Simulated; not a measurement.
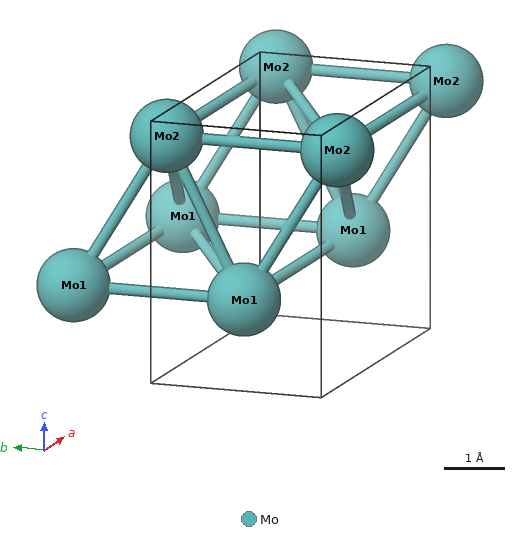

Fig. 1: The structure (ball-and-stick view of the cell of the calculation, repeated 2 × 2 × 1, seen at an oblique angle; atoms are numbered from 1 in the order of the input). Near neighbours in the crystal (not all of them lie inside the picture): Mo has 12 Mo at 2.88 to 3.05 Å.

# Run report: Mo, single-point calculation

System: Mo (P6₃/mmc, 2 atoms in the cell).
Method: DFT, RPBE, plane waves (420 eV) with PAW, scalar-relativistic, no spin polarisation.

It belongs to a series of runs on one base structure; here: volume × 1.12. Figures and captions count atoms from 1; the log counts them from 0 in places.

Log:
```
Engine: dft, aarch64-unknown-linux-gnu
Pseudopotentials: kind: paw
Pseudopotential: Mo, paw, valence charge 14, recommended cutoff 420 eV (normal), [file]
Functional definition: RPBE
  parameter kappa = 0.804
  parameter beta = 0.06672455060314922
  exchange = rpbe_x(kappa = kappa, mu = beta*pi^2/3)
  correlation = pbe_c(beta = beta)
Crystal: 2 atoms, lattice volume = 36.623 Å³
Basis set: ecut = 420 eV, 713 PW (Γ)
Bands: 18, of which v1, the nominal top of the filled ones, is band 14 counted from 1 (13 counted from 0)
Symmetry: 24 space group operations
Space group: P63/mmc (ITA 194), of the structure as read, at distance tolerance 3.3e-5 Å
k-points: 108 of 1575
Non-local potential: Mo, projectors of the file, l = 0: 3, l = 1: 2, l = 2: 2, l = 3: 1
PAW form: soft (Blöchl's): semilocal exchange-correlation on the pseudo side does not see the compensation charge
PAW frozen core: Mo, regenerated for the run's functional, and the local potential with it (the file was generated under x = pbe(κ = 0.804, μ = 0.2195149727645171), c = pbe(β = 0.06672455060314922))
PAW one-centre angular grid: Mo, 590 points (default); XC on 64 Gauss nodes
Initial density: superposition of atomic densities (neutral atoms: chi_scale 0, normalization atom), corrected by the library's trained network
Initial wavefunctions: pseudopotential atomic-orbital guess
Functional: x = rpbe, c = pbe(β = 0.06672455060314922)
SCF iter   1: F=—  HF=-9924.961122 eV  |F-HF|=—  |Δ(HF+E_count)|=         —  Δρ=5.27e-3  dr2=8.99e-3  ethr=1.77e-3  ⟨swp⟩=5.1  Hψ=8706  notcnv=0
preconditioner: auto → Kerker (q_TF=auto, 2.609 Å⁻¹)  [metal: Δε(μ)=0.001 eV  Ē_g=3.718 eV  σ=0.100 eV  W_gap=0.00  n_scr=10 (ndim 8)  ℏωp=21.3 eV  f_vac=0.000  D(μ)=3.00/eV (n_scr^D=36)]
SCF iter   2: F=—  HF=-9924.960100 eV  |F-HF|=—  |Δ(HF+E_count)|=   1.02e-3  Δρ=3.02e-3  dr2=2.88e-3  ethr=3.21e-5  ⟨swp⟩=1.4  Hψ=2994  notcnv=0
SCF iter   3: F=—  HF=-9924.959728 eV  |F-HF|=—  |Δ(HF+E_count)|=   3.72e-4  Δρ=4.86e-4  dr2=7.22e-5  ethr=1.03e-5  ⟨swp⟩=2.0  Hψ=2600  notcnv=0
SCF iter   4: F=—  HF=-9924.959718 eV  |F-HF|=—  |Δ(HF+E_count)|=   9.85e-6  Δρ=1.02e-4  dr2=2.55e-6  ethr=2.58e-7  ⟨swp⟩=2.1  Hψ=3312  notcnv=0
SCF iter   5: F=—  HF=-9924.959718 eV  |F-HF|=—  |Δ(HF+E_count)|=   2.85e-7  Δρ=2.48e-5  dr2=1.62e-7  ethr=9.11e-9  ⟨swp⟩=2.4  Hψ=3036  notcnv=0
SCF iter   6: F=-9924.959718 eV  HF=-9924.959718 eV  |F-HF|=7.19e-10  |Δ(HF+E_count)|=   7.63e-9  Δρ=3.16e-6  dr2=2.12e-9  ethr=3.57e-10  ⟨swp⟩=4.0  Hψ=6284  notcnv=0
SCF 1 converged in 6 iterations: F = -9924.959718 eV  dr2 = 2.12e-9
  greatest PAW one-centre occupation: 0.998 electrons in one spin orbital (limit 2), on the Mo atom at site 1 (counted from 0), in its partial waves of l = 0
SCF converged after 6 iterations
Free energy (F): -9924.959718 eV
Harris-Foulkes:  -9924.959718 eV  (|F-HF|=7.19e-10)
Internal energy: -9924.861279 eV  (E = F + TS)
E sigma→0 (E₀):  -9924.910499 eV
Entropy (-TS):   -0.098440 eV (-49.220 meV/atom)
Fermi energy:    17.306529 eV
--- Per-component energies (eV) ---
  E_band       = -202.047037
  E_kinetic    = 871.821963
  E_local      = -1804.027071  (includes V_loc(G=0)·N_el)
  E_nonlocal   = 283.478008
  E_hartree    = 592.217312
  E_xc         = -363.371925
  E_vxc        = -452.463117  (∫ρ·V_xc dr)
  E_paw        = -6415.407154  (= ΣΔE_a)
  E_vpaw       = -285.292412  (= ΣTr[D̂ρ^β])
  E_aug_tail   = 0.000093  (compensation charges beyond the density's cutoff)
  E_ewald      = -3089.390340
  E_core_change = -0.182165  (= ΣΔE_core)
  E_smearing   = -0.098440  (= −TS)
  E_closure    = -0.000000  (closes the sum)
  Σ components = -9924.959718   (vs F -9924.959718, Δ=0.00e0)
--- Stress (GPa, compression-positive) ---
      -21.532412       0.000000       0.000000
       -0.000000     -21.532412       0.000000
        0.000000       0.000000     -17.909868
  P = ⅓ Tr σ = -20.3249 GPa (-203.249 kbar)
```

The run was set up as follows.

The input:
```yaml
crystal:
  lattice:
    - [2.877513375, 0.0, 0.0]
    - [-1.4387566875, 2.4919996825, 0.0]
    - [0.0, 0.0, 5.1072672622]
  atoms:
    - { symbol: Mo, position: [0.3333333333, 0.6666666667, 0.25] }
    - { symbol: Mo, position: [0.6666666667, 0.3333333333, 0.75] }
hamiltonian:
  xc: rpbe
  pseudopotentials:
    kind: paw
    paw:
      Mo: "pseudopotentials/Mo.paw"
basis:
  ecutwfc: 420
  fft_grid_basis: typed
kpoints:
  mp_grid: { grid: [15, 15, 7], shift: [0, 0, 0] }
magnetization:
  spin_polarized: false
scf:
  occupations: { method: fermi_dirac, width: 0.1 }
  lower_state_search: "off"
output:
  stress: true
```

Results in brief:

```csv
quantity,value
outcome,converged
space group (tolerance 0.01 Å),P6₃/mmc (194)
electrons treated,28
free energy,−9924.9597 eV
Fermi energy,17.307 eV
pressure,−20.32 GPa
hardware,"2 threads of Arm Neoverse V1, 24 GiB of memory available, shared host"
wall time,1.7 s (CPU time 3.3 s)
peak memory,0.33 GiB
```

Notes:

The cell is under a tension of 20 GPa at this level, so it is not at its equilibrium volume.
